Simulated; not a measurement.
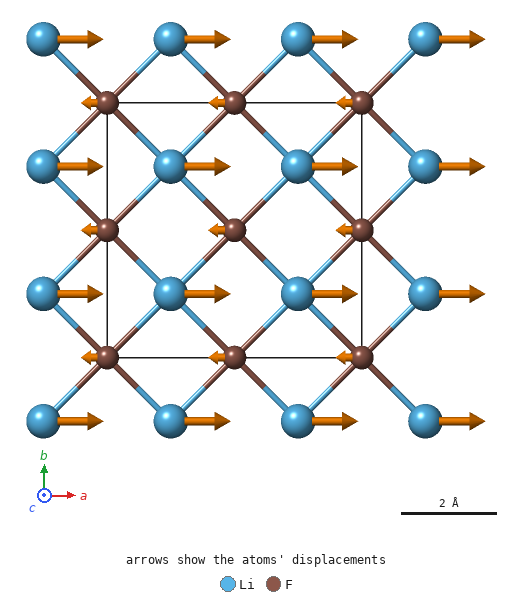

The lowest optical mode of a free-standing layer of LiF (a generated structure), space group P4/mmm (No. 123), at the zone centre. The orange arrows are the displacements of the atoms (eigenvector over the root of the mass), of arbitrary overall length and sign. The picture is a ball-and-stick view of the 2 × 2 repeat of the cell, outlined in the plane, without the vacuum, seen along the c axis.

Method: DFT PBE, scalar-relativistic, plane waves, PAW. (plane-wave cutoff 420 eV; k-point mesh 8 × 8 × 1; occupations fixed; no spin polarisation)

Frequencies are those without the non-analytic (LO–TO) term.

### Is this crystal at a minimum with respect to the drawn distortion?

Yes: this softest mode has a real frequency, and so have all others here. That speaks for this wave vector alone: the rest of the zone isn't judged here. This is the E_u mode (doubly degenerate; one member of the set is drawn) at 428 cm⁻¹, the lowest optical level, infrared-active by symmetry. The Li sublattice moves against the F sublattice, along a of the drawn cell; the kinetic energy is shared as Li 73 %, F 27 %.

The PBE phonon run behind this took 42 s (wall time) on one thread of Arm Neoverse V2, with a peak memory of 0.52 GiB. Command: `dft run input.yaml --threads 1 --pin off --max-ram 2048MiB --backend cpu --events-out ev --progress --plain --runs-dir out`. The host was shared, and the program was a development build.
